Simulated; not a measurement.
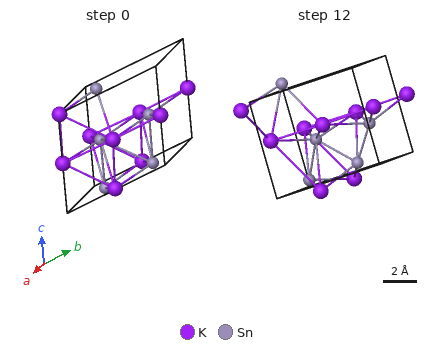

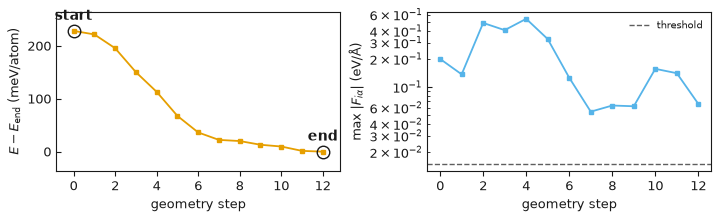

First and last geometry of a relaxation of crystalline KSn (built on the CuPt (L1_1)_166 type) (coarse preliminary run), with the history of the run. The picture is a ball-and-stick view of the cell of the calculation, reduced to other axes, seen slightly off an axis. Lengths and directions refer to the drawn axes.

Computed with an electronic-structure code, DFT PBE, scalar-relativistic, plane waves, PAW.

Input
```yaml
crystal:
  lattice:
    - [1.8129386583, -1.06620966, -6.0065386455]
    - [7.3970895432, -0.0236918394, 0.0479576878]
    - [3.7190625064, -6.2261574553, -0.0016888529]
  atoms:
    - { symbol: K, position: [0.0084817191, 0.0106945554, -0.0033599898] }
    - { symbol: K, position: [0.0045745075, 1.0008351909, 0.4960794489] }
    - { symbol: K, position: [0.002944135, 0.5131413016, 0.992130023] }
    - { symbol: K, position: [0.0028771017, 0.4909041985, 0.4975698377] }
    - { symbol: Sn, position: [0.4909347927, 0.2476996049, 0.2643599496] }
    - { symbol: Sn, position: [0.4929913097, 0.2517638269, 0.7479931673] }
    - { symbol: Sn, position: [0.5011200732, 0.7388317486, 0.2482880358] }
    - { symbol: Sn, position: [0.4960763611, 0.7461295732, 0.7569395275] }
basis:
  ecutwfc: 420
kpoints:
  mp_grid: { grid: [4, 4, 4] }
hamiltonian:
  xc: pbe
scf:
  occupations: { method: gaussian, width: 0.1 }
output:
  forces: true
  stress: true
  eigenvalues: true
relax:
  adjacent_minimum: "off"
  f_tol: 0.015
  max_steps: 120
  cell: { stress_tol: 0.15 }
```

Launched with:
```bash
dft run input.yaml --threads 1 --pin off --max-ram 2560MiB --backend cpu --events-out ev --progress --plain --runs-dir out
```

> Read the history and describe the run.

The run was cut off at its time limit before the relaxation converged, so the last structure is only a point on the way. Over 12 geometry steps the energy falls by 228 meV per atom. Largest force component: 0.2 eV/Å at the start, 0.066 eV/Å at the end. Pressure: 0.28 GPa at the start and 0.14 GPa at the end. The atom that moves furthest relative to the cell is Sn8 (0.92 Å roughly along [−1 2 −2]). By element the largest moves are Sn 0.92 Å, K 0.90 Å. The volume changes by +5.1 %, with a 6.364 → 6.501 Å (+2.2 %), b 7.211 → 7.169 Å (−0.6 %), c 7.252 → 7.709 Å (+6.3 %), α 61.5° → 75.6°, β 73.1° → 57.4°, γ 89.7° → 88.5°. Near-neighbour distances that change, for instance: K1–K2 6.364 → 4.080 Å, K3–K4 6.338 → 4.065 Å, K1–K3 3.690 → 5.397 Å, K4–Sn5 5.217 → 3.634 Å. New near contacts form: K1–K2 (6.36 → 4.08 Å), K3–K4 (6.34 → 4.07 Å). Near contacts open: K1–K3 (3.69 → 5.40 Å), K2–K4 (3.77 → 5.28 Å). Among the angles between lasting bonds that change: K3–Sn8–K4 119.8° → 65.9°, K1–Sn5–K2 120.1° → 67.5°, K3–Sn6–K4 119.2° → 67.2°. The space group stays P1 (No. 1).

```json
{"step": "0", "E − E(0), meV/atom": "0.00", "largest force component, eV/Å": "0.2007", "pressure, GPa": "0.28", "volume, Å³/atom": "34.555"}
{"step": "1", "E − E(0), meV/atom": "-6.68", "largest force component, eV/Å": "0.1371", "pressure, GPa": "0.13", "volume, Å³/atom": "34.830"}
{"step": "2", "E − E(0), meV/atom": "-32.77", "largest force component, eV/Å": "0.4894", "pressure, GPa": "0.22", "volume, Å³/atom": "35.297"}
{"step": "3", "E − E(0), meV/atom": "-77.98", "largest force component, eV/Å": "0.4095", "pressure, GPa": "1.09", "volume, Å³/atom": "35.599"}
{"step": "4", "E − E(0), meV/atom": "-115.24", "largest force component, eV/Å": "0.5419", "pressure, GPa": "1.41", "volume, Å³/atom": "36.651"}
{"step": "5", "E − E(0), meV/atom": "-160.74", "largest force component, eV/Å": "0.3282", "pressure, GPa": "1.17", "volume, Å³/atom": "37.075"}
{"step": "6", "E − E(0), meV/atom": "-192.01", "largest force component, eV/Å": "0.1260", "pressure, GPa": "0.45", "volume, Å³/atom": "37.982"}
{"step": "7", "E − E(0), meV/atom": "-206.11", "largest force component, eV/Å": "0.0544", "pressure, GPa": "0.03", "volume, Å³/atom": "38.707"}
{"step": "8", "E − E(0), meV/atom": "-208.25", "largest force component, eV/Å": "0.0634", "pressure, GPa": "-0.11", "volume, Å³/atom": "38.818"}
{"step": "9", "E − E(0), meV/atom": "-215.29", "largest force component, eV/Å": "0.0622", "pressure, GPa": "-0.02", "volume, Å³/atom": "38.155"}
{"step": "10", "E − E(0), meV/atom": "-218.60", "largest force component, eV/Å": "0.1571", "pressure, GPa": "-0.29", "volume, Å³/atom": "38.024"}
{"step": "11", "E − E(0), meV/atom": "-226.85", "largest force component, eV/Å": "0.1410", "pressure, GPa": "-0.38", "volume, Å³/atom": "37.140"}
{"step": "12", "E − E(0), meV/atom": "-228.33", "largest force component, eV/Å": "0.0659", "pressure, GPa": "0.14", "volume, Å³/atom": "36.302"}
```

Run time: the PBE cell relaxation behind this (8 atoms in its input) was stopped at its time limit after 11 min of wall time on one thread of Intel Xeon Platinum 8488C (Sapphire Rapids), with a peak memory of 0.73 GiB. The host was shared, so the time is rough. The program was a development build.
